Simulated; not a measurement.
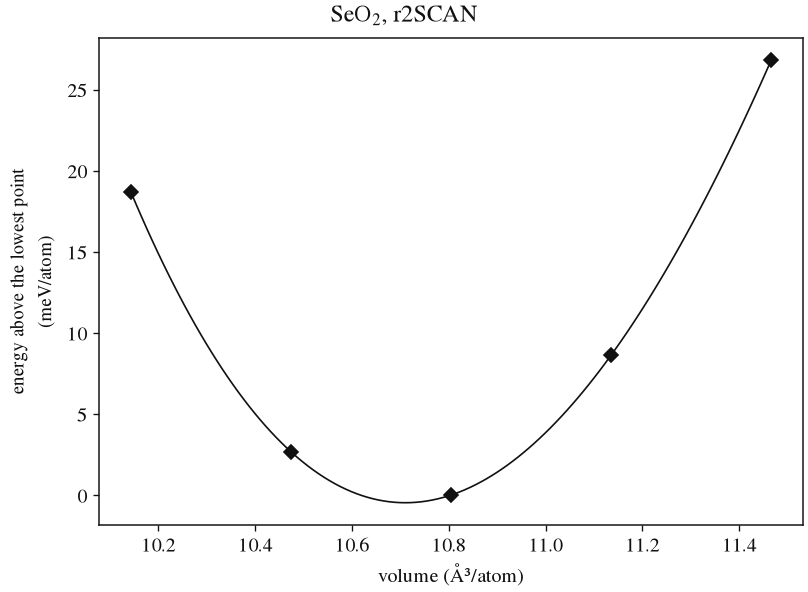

Plotted: energy above the lowest point against volume for SeO₂, space group Fm-3m (No. 225) (one of a set of cubic test structures, which need not be the stable phase).

Calculation (development build): equation of state of a cubic crystal from periodic Kohn-Sham density functional theory without spin, third-order Birch-Murnaghan fit to the free energies; pressure corrected for the finite basis. Level: r2SCAN.

- structure type: fluorite
- atoms in cell: 3
- space group number: 225
- lattice centring: face-centred primitive
- k mesh: 12×12×12
- occupation method: Fermi–Dirac
- occupation width: 0.1 eV
- wave cutoff: 700 eV
- datasets: hard PAW
- density tolerance: 1e−09 eV
- bands: 18
- density cutoff ratio: 4
- search for lower states: default
- xc grid level: 2

From this curve and the settings, what does the calculation give for the pressure at the same points?

The pressure falls from 11.4 GPa at volume 10.14 Å³/atom to −10.9 GPa at 11.47 Å³/atom, and changes sign near 10.72 Å³/atom.

```csv
volume (Å³/atom),pressure (GPa)
10.14,11.4
10.47,4.4
10.80,-1.6
11.14,-6.6
11.47,-10.9
```

Keep in mind: cubic model structure, not the ambient form; pseudopotentials made with PBE, not this functional.
